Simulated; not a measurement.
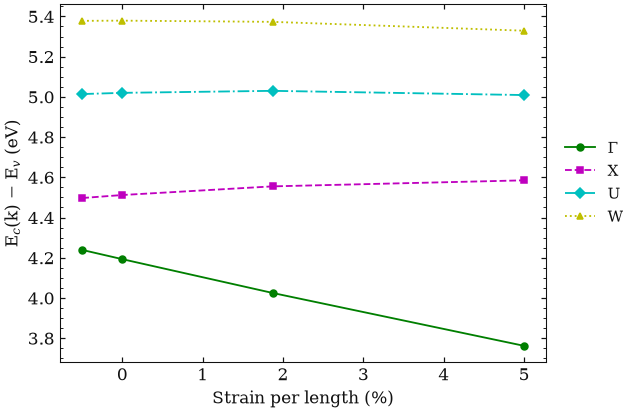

Lowest conduction level at each named k point, counted from the valence-band top at X. The names follow the standardised cell of this lattice; in reduced coordinates of the cell that was run, X is (0.5, 0, 0.5), U is (0.625, 0.25, 0.625) and W is (0.5, 0.25, 0.75).

System: fluorite-type SrBr₂, space group Fm-3m (No. 225), 3 atoms in the primitive cell, relaxed with r2SCAN; unstrained, cubic a = 7.405 Å. All lengths are scaled by the strain listed; symmetry fixes the atoms. Points keep the names and reduced coordinates of the unstrained primitive cell. Computed with an electronic-structure code: PBE, built-in PAW set, no spin polarisation, no spin-orbit coupling, 6×6×6 k mesh, 420 eV cutoff, Fermi-Dirac smearing of 0.02 eV.

> How does each level move from −0.5 % to +5 %?

Γ falls by 0.48 eV, X rises by 0.08 eV, U stays within 0.02 eV and W falls by 0.05 eV.

> Which of these conduction levels is lowest, and does that change?

The lowest is the one at Γ, over the whole range, so among these points the gap stays indirect.

> How fast do the levels move with strain?

Straight lines through the points have slopes of −87 at Γ, +16 at X, −1 at U and −9 at W (meV for each 1 % of strain).

The values:
| strain | Γ (eV) | X (eV) | U (eV) | W (eV) |
| --- | --- | --- | --- | --- |
| −0.5 % | 4.24 | 4.50 | 5.01 | 5.38 |
| 0 % | 4.19 | 4.51 | 5.02 | 5.38 |
| +1.87 % | 4.03 | 4.55 | 5.03 | 5.37 |
| +5 % | 3.76 | 4.58 | 5.01 | 5.33 |

Spin-orbit coupling is left out, which matters for Br. LDA, GGA and most meta-GGA functionals understate gaps. The cell was built by a generator and needn't be a form met in nature.

Run times: 4 timed runs behind this (PBE single point; inputs of 3 atoms) took 0.77 to 3.2 s of wall time each, on 4 threads of Arm Neoverse V1 (where recorded). Launch command of the longest: `dft run input.yaml --threads 4 --pin off --max-ram 3686MiB --backend cpu --events-out ev --progress --plain --runs-dir out`. Some hosts were shared with other jobs. The program was a development build.
